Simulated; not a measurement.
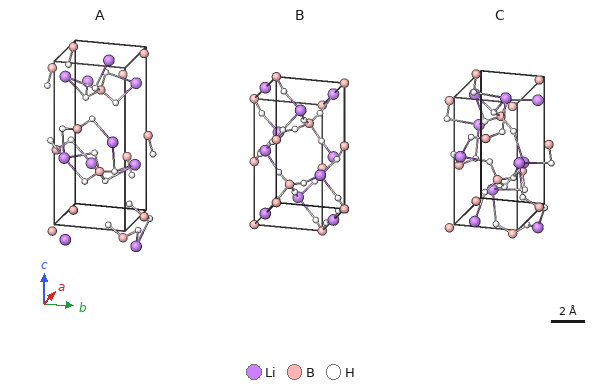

3 geometries from one relaxation of a crystal of LiBH4 (a generated structure, set up in Pmc2_1) (coarse preliminary run), in shuffled order. Style: ball-and-stick. Shown: the cell of the calculation, from a free direction.

Computed with DFT PBE, scalar-relativistic, plane waves, PAW. (plane-wave cutoff 420 eV; k-point mesh 4 × 4 × 2; occupations gaussian; smearing width 0.1 eV; no spin polarisation; cell and atoms relaxed; force threshold 0.04 eV/Å; at most 70 steps)

Put them in the order of the run, from the start to the converged end.

B, C, A. They are steps 0, 10, 23, at +30.462 eV per cell of the calculation, +1.028 eV per cell of the calculation relative to the last. The largest moves relative to the cell, 1.68 Å, are those of Li atoms. By element the largest moves are Li 1.68 Å, H 1.18 Å, B 0.70 Å. The drawn cell changes as follows: a 4.700 → 4.483 Å (−4.6 %), b 4.451 → 4.622 Å (+3.9 %), c 8.255 → 10.706 Å (+29.7 %); the volume changes by +28.4 %. Among the contacts that change: H–Li 1.246 → 4.136 Å, H–Li 1.809 → 4.089 Å, H–Li 3.671 → 1.946 Å, H–Li 3.553 → 2.051 Å. New bonds form: H–Li (3.25 → 1.95 Å), H–Li (3.67 → 1.95 Å). Bonds break: H–Li (1.25 → 4.14 Å), H–Li (1.58 → 2.69 Å), H–Li (1.81 → 4.09 Å). Bond angles that change, for instance: H–Li–H 161.7° → 76.8°, H–B–H 176.2° → 112.7°, Li–H–B 164.2° → 102.3°. The space group stays Pmc2_1 (No. 26). After 21 accepted moves (23 points after the start) the energy has fallen by 30.462 eV per cell of the calculation. Largest force component: 23 eV/Å at the start, 0.02 eV/Å at the end. The pressure goes from 39.28 to 0.03 GPa. At 2 points the geometry stayed and the basis and grid were re-selected for the new cell (energy shift of 0.125 eV per cell of the calculation at most each time). Cost: 9.1 min on 1 thread of Arm Neoverse N1 (shared host), peak memory 0.44 GiB.
